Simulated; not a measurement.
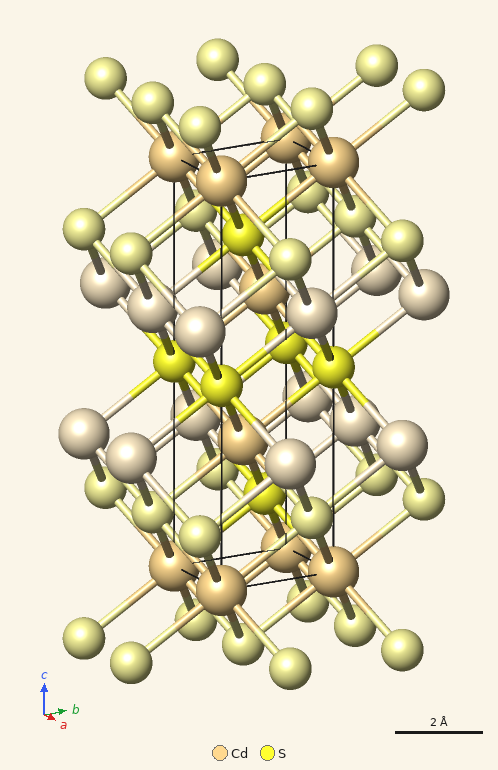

The image is a ball-and-stick drawing of a crystal, viewed slightly off an axis. The conventional unit cell is drawn as a box. Atoms outside the box are added where they are bonded to one inside, in fainter colours.

CdS, space group R-3m (No. 166), a = 3.786 Å, b = 3.786 Å, c = 9.595 Å, α = 90.00°, β = 90.00°, γ = 120.00°. Its origin is a structure type filled with these elements by a generator (whether the compound takes this form wasn't checked). The cell was then strained or its atoms displaced on purpose. It went into a calculation with the program.

This one geometry was computed with an electronic-structure code (DFT, plane waves, PAW) at three levels of theory: HSE06, PBE and r2SCAN. It was relaxed with r2SCAN and then strained.

> Which level gives the highest pressure at this volume, and what does that say about its equilibrium volume?

Highest: PBE (3.5 GPa), which points to the largest equilibrium volume. Lowest, with the smallest volume: HSE06 (1.8 GPa) and r2SCAN (1.8 GPa). Levels within 0.5 GPa of each other can't be told apart.

> How does the band gap change with the level of theory?

PBE: a gap of 0.18 eV, indirect; r2SCAN: a gap of 0.66 eV, indirect; HSE06: a gap of 1.16 eV, indirect.

> Collect the results in a table.

| level | cutoff (eV) | k-mesh of the run's cell | gap (eV) | pressure (GPa) |
| --- | --- | --- | --- | --- |
| HSE06 | 420 | 6×6×6 | 1.16 | 1.8 |
| PBE | 420 | 8×8×8 | 0.18 | 3.5 |
| r2SCAN | 500 | 8×8×8 | 0.66 | 1.8 |

Gaps are taken on the k-mesh or band path of each run.

Wall time of the runs with 2 atoms in the input: PBE single point, 0.87 s; r2SCAN single point, 1.9 s; HSE06 single point, 22 s. They ran on 4 threads (processor not recorded). This isn't a like-for-like benchmark. The program was a development build.
